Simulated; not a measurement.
## Run report: AlP, geometry relaxation

AlP (P6₃mc, 4 atoms in the cell), computed with DFT, PBE, PAW with the program's default frozen-core files, scalar-relativistic, no spin polarisation.

Its volume is 0.94 times that of the source entry. It belongs to a series of runs on one base structure; here: shape and atoms relaxed at 0.94 of the volume. Figures and captions count atoms from 1; the log counts them from 0 in places.

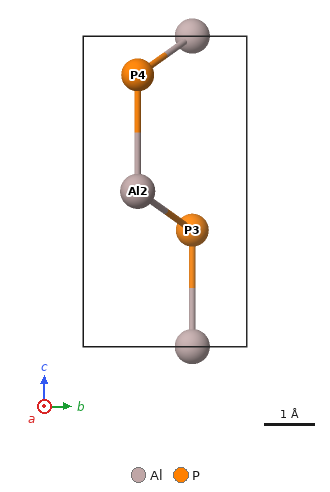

The input geometry (ball-and-stick view of the cell of the calculation, along the a axis; atoms are numbered from 1 in the order of the input). Near neighbours in the crystal (not all of them lie inside the picture): Al has 4 P at 2.33 to 2.34 Å; P has 4 Al at 2.33 to 2.34 Å.

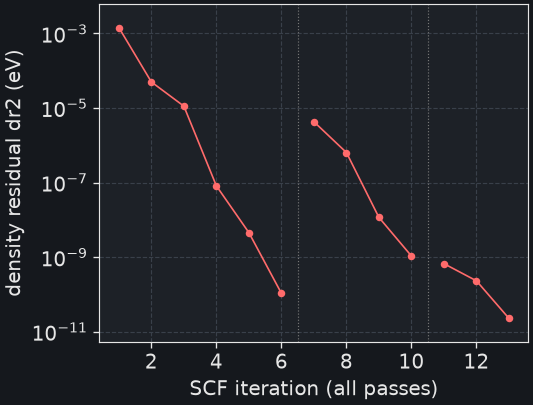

Convergence of the self-consistent field: density residual dr2 against the SCF iteration. The dotted lines part the SCF passes of the relaxation: geometry steps, rejected trials and re-solves on a re-selected basis. The passes take 6, 4 and 3 iterations.

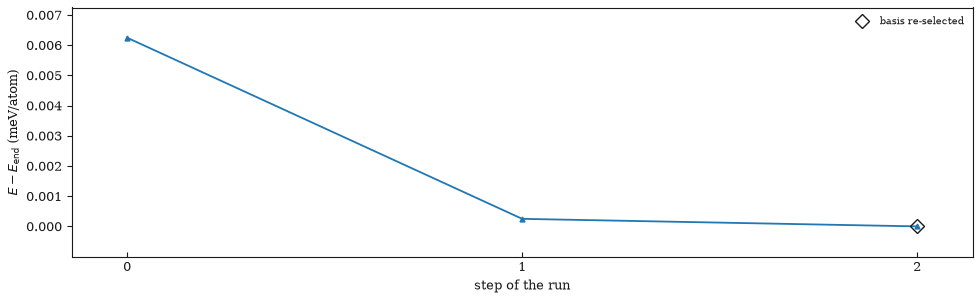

Progress of the relaxation, step by step (the first geometry is step 0 here and step 1 in the log). Over 1 geometry step the energy falls by next to nothing (0.0 meV per atom). Largest force component: 0.012 eV/Å at the start, 0.004 eV/Å at the end. Pressure: 5.85 GPa at the start and 5.85 GPa at the end. No atom moves by more than 0.005 Å relative to the cell. The space group stays P6_3mc (No. 186). A last SCF at the same geometry on a re-selected plane-wave basis shifts the energy by next to nothing (0.0 meV per atom). (Atoms are counted from 1 in the order of the input.)

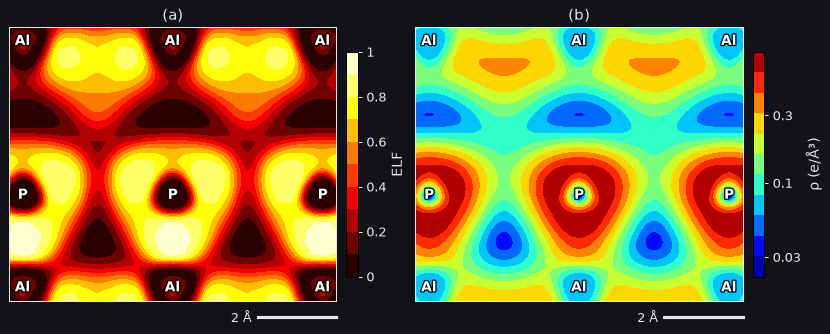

(a) electron localisation function; (b) valence pseudo-density on the (010) plane of the conventional cell. The section cuts through Al and P sites. Al–P (2.34 Å): ρ at the midpoint is about 0.53 e/Å³; the ELF peaks at about 0.95 between the atoms, as expected for localised, shared-pair bonding. Away from the nuclei the density in this plane falls to 0.04 e/Å³ at its lowest. In a PAW calculation such maps are meaningful between the atoms, not at the nuclei.

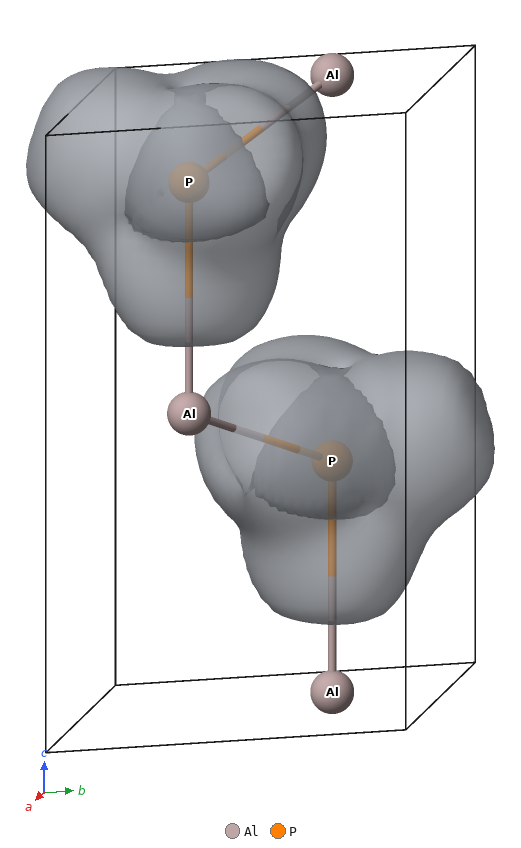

Isosurface of the ELF at 0.7 (grey), seen slightly off an axis. Core shells and regions of very low density are left out. Sticks mark near contacts. The outline is the cell set on symmetry axes. Along the contacts the grid gives the following. Al–P (2.33 Å): the ELF peaks at about 0.95 between the atoms, which marks a covalent bond.

The input and output of the run follow.

Input
```yaml
crystal:
  lattice:
    - [3.8078669537, 0.0, 0.0]
    - [-1.9039334768, 3.2977095161, 0.0]
    - [0.0, 0.0, 6.2508640877]
  atoms:
    - { symbol: Al, position: [0.3333333333, 0.6666666667, 0.0005588838] }
    - { symbol: Al, position: [0.6666666667, 0.3333333333, 0.5005588838] }
    - { symbol: P, position: [0.3333333333, 0.6666666667, 0.3754411162] }
    - { symbol: P, position: [0.6666666667, 0.3333333333, 0.8754411162] }
kpoints:
  mp_grid: { grid: [10, 10, 6] }
scf:
  occupations: { method: fermi_dirac, width: 0.05 }
hamiltonian:
  xc: pbe
  pseudopotentials: { kind: paw }
output:
  forces: true
  stress: true
  write_density: true
  write_potential: true
  elf: true
  volumetric_format: npy
relax:
  f_tol: 0.005
  max_steps: 30
  cell: { stress_tol: 0.04, fix: [volume] }
```

Launch command:
```bash
dft run input.yaml --threads 1 --pin off --max-ram 3072MiB --backend cpu --events-out ev --progress --plain --runs-dir out
```

What the program printed
```
Engine: dft, x86_64-unknown-linux-gnu
Pseudopotentials: kind: paw
Pseudopotential: Al, paw, valence charge 3, recommended cutoff 420 eV (normal), Al.paw
Pseudopotential: P, paw, valence charge 5, recommended cutoff 420 eV (normal), P.paw
Functional definition: PBE
  parameter kappa = 0.804
  parameter beta = 0.06672455060314922
  exchange = pbe_x(kappa = kappa, mu = beta*pi^2/3)
  correlation = pbe_c(beta = beta)
Crystal: 4 atoms, lattice volume = 78.494 Å³
Basis set: ecut = 420 eV, 1521 PW (Γ), exchange–correlation on 54×54×90 points (8 copies of the dense FFT grid, shifted against one another)
Bands: 12, of which v1, the nominal top of the filled ones, is band 8 counted from 1 (7 counted from 0)
Symmetry: 12 space group operations
Space group: P63mc (ITA 186), of the structure as read, at distance tolerance 4.3e-5 Å
k-points: 56 of 600 (time reversal used)
Non-local potential: Al, projectors of the file, l = 0: 2, l = 1: 2, l = 2: 1
Non-local potential: P, projectors of the file, l = 0: 2, l = 1: 2, l = 2: 2
PAW form: soft (Blöchl's): semilocal exchange-correlation on the pseudo side does not see the compensation charge
PAW one-centre angular grid: Al, 110 points (default); XC on 64 Gauss nodes
PAW one-centre angular grid: P, 110 points (default); XC on 64 Gauss nodes
Initial density: superposition of atomic densities (neutral atoms: chi_scale 0, normalization atom), corrected by the library's trained network
Initial wavefunctions: pseudopotential atomic-orbital guess
Functional: x = pbe(κ = 0.804, μ = 0.2195149727645171), c = pbe(β = 0.06672455060314922)
SCF iter   1: F=—  HF=-2588.785604 eV  |F-HF|=—  |Δ(HF+E_count)|=         —  Δρ=1.11e-3  dr2=1.44e-3  ethr=1.77e-3  ⟨swp⟩=7.0  Hψ=5311  notcnv=0
preconditioner: auto → none  [insulator: Δε(μ)=1.889 eV  Ē_g=8.616 eV  σ=0.050 eV  W_gap=1.00  n_scr=10 (ndim 8)  ℏωp=16.8 eV  f_vac=0.000  D(μ)=0.00/eV (n_scr^D=0)  ε∞_Penn≈4.8]
SCF iter   2: F=—  HF=-2588.785070 eV  |F-HF|=—  |Δ(HF+E_count)|=   5.35e-4  Δρ=3.51e-4  dr2=5.00e-5  ethr=9.00e-6  ⟨swp⟩=2.9  Hψ=1721  notcnv=0
SCF iter   3: F=—  HF=-2588.785124 eV  |F-HF|=—  |Δ(HF+E_count)|=   5.39e-5  Δρ=1.65e-4  dr2=1.12e-5  ethr=3.12e-7  ⟨swp⟩=2.5  Hψ=1128  notcnv=0
iter 4 did not close the SCF: its close was put off for the readings that it lacked (scf_convergence_deferred on its scf_iter line)
SCF iter   4: F=-2588.785155 eV  HF=-2588.785155 eV  |F-HF|=5.65e-8  |Δ(HF+E_count)|=   3.15e-5  Δρ=1.05e-5  dr2=8.15e-8  ethr=7.00e-8  ⟨swp⟩=2.0  Hψ=1115  notcnv=0
iter 5 did not close the SCF: its close was put off for the readings that it lacked (scf_convergence_deferred on its scf_iter line)
SCF iter   5: F=-2588.785155 eV  HF=-2588.785155 eV  |F-HF|=9.75e-9  |Δ(HF+E_count)|=   6.85e-8  Δρ=3.05e-6  dr2=4.54e-9  ethr=5.09e-10  ⟨swp⟩=2.4  Hψ=1200  notcnv=0
SCF iter   6: F=-2588.785155 eV  HF=-2588.785155 eV  |F-HF|=2.89e-10  |Δ(HF+E_count)|=   1.10e-8  Δρ=4.82e-7  dr2=1.07e-10  ethr=2.84e-11  ⟨swp⟩=6.3  Hψ=3993  notcnv=0
SCF 1 converged in 6 iterations: F = -2588.785155 eV  dr2 = 1.07e-10
  greatest PAW one-centre occupation: 0.782 electrons in one spin orbital (limit 2), on the P atom at site 3 (counted from 0), in its partial waves of l = 0
relax step   1: F+E_penalty+E_count = -2588.78515519 eV  Δ(F+E_penalty+E_count) = +0.000e0 eV  max|allowed force component| = 1.211e-2 eV/Å  Δτ_max = 0.0000 Å  P = +5.855 GPa  Ω = 78.494 Å³  fix = [volume]  reactions: volume +5.855 GPa  (6 SCF iters, dr2 threshold 1.00e-7 eV, accepted)
Initial density: handed on by an earlier stage of this run
Initial wavefunctions: those handed on with the density
iter 1 solved again at ethr=1.80e-8 eV; its pass at ethr=3.10e-3 eV (dr2=2.88e-6 eV) is discarded
SCF iter   1: F=—  HF=-2588.785227 eV  |F-HF|=—  |Δ(HF+E_count)|=         —  Δρ=6.69e-5  dr2=4.28e-6  ethr=1.80e-8  ⟨swp⟩=3.2  Hψ=5563  notcnv=0
preconditioner: auto → none  [insulator: Δε(μ)=1.903 eV  Ē_g=8.623 eV  σ=0.050 eV  W_gap=1.00  n_scr=10 (ndim 8)  ℏωp=16.8 eV  f_vac=0.000  D(μ)=0.00/eV (n_scr^D=0)  ε∞_Penn≈4.8]
SCF iter   2: F=—  HF=-2588.785179 eV  |F-HF|=—  |Δ(HF+E_count)|=   4.79e-5  Δρ=3.01e-5  dr2=6.39e-7  ethr=1.80e-8  ⟨swp⟩=2.0  Hψ=1118  notcnv=0
SCF iter   3: F=—  HF=-2588.785179 eV  |F-HF|=—  |Δ(HF+E_count)|=   2.18e-8  Δρ=5.06e-6  dr2=1.16e-8  ethr=3.99e-9  ⟨swp⟩=2.0  Hψ=1120  notcnv=0
SCF iter   4: F=-2588.785179 eV  HF=-2588.785179 eV  |F-HF|=6.64e-10  |Δ(HF+E_count)|=   5.43e-9  Δρ=9.33e-7  dr2=1.07e-9  ethr=5.73e-11  ⟨swp⟩=8.3  Hψ=3787  notcnv=0
SCF 2 converged in 4 iterations: F = -2588.785179 eV  dr2 = 1.07e-9
relax step   2: F+E_penalty+E_count = -2588.78517931 eV  Δ(F+E_penalty+E_count) = -2.413e-5 eV  max|allowed force component| = 3.998e-3 eV/Å  Δτ_max = 0.0009 Å  P = +5.853 GPa  Ω = 78.494 Å³  energy of the carried Pulay correction = +2.026e-16 eV  fix = [volume]  reactions: volume +5.853 GPa  (4 SCF iters, dr2 threshold 9.17e-9 eV, accepted)
Initial wavefunctions: pseudopotential atomic-orbital guess (no wavefunctions were taken with the density)
iter 1 solved again at ethr=4.28e-8 eV; its pass at ethr=3.10e-3 eV (dr2=6.84e-6 eV) is discarded
SCF iter   1: F=—  HF=-2588.785227 eV  |F-HF|=—  |Δ(HF+E_count)|=         —  Δρ=1.18e-6  dr2=6.67e-10  ethr=4.28e-8  ⟨swp⟩=4.6  Hψ=7825  notcnv=0
eigensolver tolerance schedule: the retry pair's looser diagonalisation over-reported the residual by 10250.89 of it (diagonalisation noise at 0.16 of the residual, at the tolerance the schedule requests for it); recorded, not acted on — ethr = c·dr2/N_el stays at c = 1.0e-1
SCF iter   2: F=—  HF=-2588.785180 eV  |F-HF|=—  |Δ(HF+E_count)|=   4.67e-5  Δρ=7.04e-7  dr2=2.31e-10  ethr=4.17e-12  ⟨swp⟩=4.2  Hψ=1812  notcnv=0
SCF iter   3: F=-2588.785180 eV  HF=-2588.785180 eV  |F-HF|=4.55e-11  |Δ(HF+E_count)|=  1.32e-10  Δρ=2.93e-7  dr2=2.27e-11  ethr=1.00e-12  ⟨swp⟩=7.0  Hψ=4551  notcnv=0
SCF 3 converged in 3 iterations: F = -2588.785180 eV  dr2 = 2.27e-11
relax step   3: F+E_penalty+E_count = -2588.78518032 eV  Δ(F+E_penalty+E_count) = -1.007e-6 eV  max|allowed force component| = 3.994e-3 eV/Å  Δτ_max = 0.0000 Å  P = +5.853 GPa  Ω = 78.494 Å³  fix = [volume]  reactions: volume +5.853 GPa  stress off target by 2.86e-2 GPa on what of the cell is left free  SCF on the basis re-selected at this cell (its energy is not comparable with the rows above)  (3 SCF iters)
basis re-selected at this cell: Δ(F+E_penalty+E_count) = -1.007e-6 eV, ΔP = +0.000 GPa vs the last step (what re-selecting the basis moved, of the pressure what is left beyond the Pulay correction that the steps carried, after the strain that the cell walked since its last selection, with what the two solves' SCF thresholds leave and, on support functions, any second-order correction that the steps lacked; it is no measure of the basis error at this ecutwfc). This SCF's stress stands 2.86e-2 GPa from its target on what of the cell is left free (relax.cell.stress_tol is 4.00e-2 GPa) and its largest allowed force component is 3.99e-3 eV/Å (relax.f_tol is 5.00e-3 eV/Å): within both
SCF converged after 3 iterations
Free energy (F): -2588.785180 eV
Harris-Foulkes:  -2588.785180 eV  (|F-HF|=4.55e-11)
Internal energy: -2588.785180 eV  (E = F + TS)
E sigma→0 (E₀):  -2588.785180 eV
Fermi energy:    6.461005 eV
--- Per-component energies (eV) ---
  E_band       = 13.929960
  E_kinetic    = 190.312933
  E_local      = -160.291356  (includes V_loc(G=0)·N_el)
  E_nonlocal   = 90.030417
  E_hartree    = 49.229070
  E_xc         = -204.222105
  E_vxc        = -181.600492  (∫ρ·V_xc dr)
  E_paw        = -2074.128424  (= ΣΔE_a)
  E_vpaw       = -22.979687  (= ΣTr[D̂ρ^β])
  E_aug_tail   = 0.000002  (compensation charges beyond the density's cutoff)
  E_ewald      = -479.715716
  E_smearing   = -0.000000  (= −TS)
  E_closure    = 0.000000  (closes the sum)
  Σ components = -2588.785180   (vs F -2588.785180, Δ=0.00e0)
--- Forces (eV/Å), atoms counted from 1 ---
  atom   1  Al     0.00000000     0.00000000     0.00399395
  atom   2  Al    -0.00000000    -0.00000000     0.00399395
  atom   3  P      0.00000000     0.00000000    -0.00399320
  atom   4  P     -0.00000000    -0.00000000    -0.00399320
  max |Σ_I F_I| component: 1.50e-6 eV/Å
--- Stress (GPa, compression-positive) ---
        5.867157      -0.000000      -0.000000
       -0.000000       5.867157      -0.000000
       -0.000000      -0.000000       5.824310
  P = ⅓ Tr σ = 5.8529 GPa (58.529 kbar)
--- Band table (eV; the first three rows and the last of 56) ---
  k-point 0: bands = ["-6.3249", "-4.5560", "-0.3071", "4.5498", "4.5498", "5.3797", "5.5105", "5.5105", "8.0692", "9.1302", "9.7938", "9.7938"]
  k-point 1: bands = ["-6.2445", "-4.7495", "0.0426", "4.6034", "4.6034", "4.7422", "5.4323", "5.4323", "8.1673", "9.6557", "9.8343", "9.8343"]
  k-point 2: bands = ["-6.0089", "-5.1810", "0.9358", "3.4752", "4.7562", "4.7562", "5.2313", "5.2313", "8.4550", "9.4503", "9.9912", "9.9912"]
  k-point 55: bands = ["-4.0311", "-4.0311", "0.1288", "0.1288", "2.0061", "2.0061", "4.1941", "4.1941", "8.6482", "8.6482", "10.3101", "10.3101"]
--- Relaxed structure (2 steps of the walk, 2 accepted, 1 SCFs on fresh bases) ---
  F+E_penalty+E_count = -2588.78518032 eV   max|allowed force component| = 3.994e-3 eV/Å   (the final SCF, on the basis selected at the relaxed cell)
  cell:  # Å, volume = 78.4936 Å³
    - [3.8067334843180207, -2.885894047401703e-11, -7.136735531101832e-36]
    - [-1.903366742134018, 3.2967279028706864, -8.792820774733788e-36]
    - [-1.1715420832218477e-35, -2.3430841664436953e-35, 6.254587078958768]
  atoms:
    - { symbol: Al, position: [0.33333333333333326, 0.6666666666666666, 0.0006965114532985494] }
    - { symbol: Al, position: [0.6666666666666665, 0.33333333333333326, 0.5006965114532986] }
    - { symbol: P, position: [0.33333333333333326, 0.6666666666666666, 0.3753034885467014] }
    - { symbol: P, position: [0.6666666666666665, 0.33333333333333326, 0.8753034885467015] }
```

File rho_z.tsv
```
# z_ang	rho[e/angstrom^3]
# format = dft-planar-average/11
# lattice	3.806733484	-0.000000000	-0.000000000
# lattice	-1.903366742	3.296727903	-0.000000000
# lattice	-0.000000000	-0.000000000	6.254587079
# sites	4
# site	13	0.000000000	2.197818602	0.004356392
# site	13	1.903366742	1.098909301	3.131649931
# site	15	0.000000000	2.197818602	2.347368350
# site	15	1.903366742	1.098909301	5.474661890
0.000000	2.342843e-1
0.138991	1.918105e-1
0.277982	1.556166e-1
0.416972	1.292340e-1
0.555963	1.129913e-1
0.694954	1.049252e-1
0.833945	1.026112e-1
0.972936	1.049115e-1
1.111927	1.121087e-1
1.250917	1.251418e-1
1.389908	1.448082e-1
1.528899	1.704582e-1
1.667890	1.988277e-1
1.806881	2.246665e-1
1.945872	2.449251e-1
2.084862	2.620348e-1
2.223853	2.803927e-1
2.362844	3.002216e-1
2.501835	3.169604e-1
2.640826	3.246724e-1
2.779816	3.178354e-1
2.918807	2.937256e-1
3.057798	2.558074e-1
3.196789	2.126197e-1
3.335780	1.726277e-1
3.474771	1.411093e-1
3.613761	1.199319e-1
3.752752	1.081024e-1
3.891743	1.031615e-1
4.030734	1.031906e-1
4.169725	1.078474e-1
4.308716	1.178292e-1
4.447706	1.341358e-1
4.586697	1.570197e-1
4.725688	1.846176e-1
4.864679	2.123701e-1
5.003670	2.354643e-1
5.142660	2.535610e-1
5.281651	2.709012e-1
5.420642	2.903367e-1
5.559633	3.093474e-1
5.698624	3.223128e-1
5.837615	3.233563e-1
5.976605	3.078879e-1
6.115596	2.760214e-1
```

Trajectory as extended XYZ (Å, eV, eV/Å), 3 frames, from step=1 to step=3
```
4
Lattice="3.8079 0.0000 0.0000 -1.9039 3.2977 0.0000 0.0000 0.0000 6.2509" Properties=species:S:1:pos:R:3:forces:R:3 step=1 energy=-2588.78516 pressure_GPa=5.85
Al    0.0000    2.1985    0.0035    0.0000   0.0000   0.0121
Al    1.9039    1.0992    3.1289    0.0000   0.0000   0.0121
P     0.0000    2.1985    2.3468    0.0000   0.0000  -0.0121
P     1.9039    1.0992    5.4723    0.0000   0.0000  -0.0121
4
Lattice="3.8067 0.0000 0.0000 -1.9034 3.2967 0.0000 0.0000 0.0000 6.2546" Properties=species:S:1:pos:R:3:forces:R:3 step=2 energy=-2588.78518 pressure_GPa=5.85
Al    0.0000    2.1978    0.0044    0.0000   0.0000   0.0040
Al    1.9034    1.0989    3.1317    0.0000   0.0000   0.0040
P     0.0000    2.1978    2.3474    0.0000   0.0000  -0.0040
P     1.9034    1.0989    5.4747    0.0000   0.0000  -0.0040
4
Lattice="3.8067 0.0000 0.0000 -1.9034 3.2967 0.0000 0.0000 0.0000 6.2546" Properties=species:S:1:pos:R:3:forces:R:3 step=3 energy=-2588.78518 pressure_GPa=5.85
Al    0.0000    2.1978    0.0044    0.0000   0.0000   0.0040
Al    1.9034    1.0989    3.1317    0.0000   0.0000   0.0040
P     0.0000    2.1978    2.3474    0.0000   0.0000  -0.0040
P     1.9034    1.0989    5.4747    0.0000   0.0000  -0.0040
```

Summary

| quantity | value |
| --- | --- |
| outcome | converged |
| space group (tolerance 0.01 Å) | P6₃mc (186) |
| electrons treated | 16 |
| free energy | −2588.7852 eV |
| Fermi energy | 6.461 eV |
| gap on the k-point mesh | 1.90 eV |
| pressure | 5.85 GPa |
| final volume | 78.49 Å³ |
| largest force (length of the vector) at the end | 0.004 eV/Å |
| final cell | a = 3.807 Å, b = 3.807 Å, c = 6.255 Å, α = 90.00°, β = 90.00°, γ = 120.00° |
| hardware | 1 thread of Intel Xeon (Granite Rapids), 32 GiB of memory available, shared host |
| wall time | 8.1 s |
| peak memory | 0.42 GiB |

Notes

The cell is under a pressure of 5.9 GPa at this level, so it is not at its equilibrium volume.
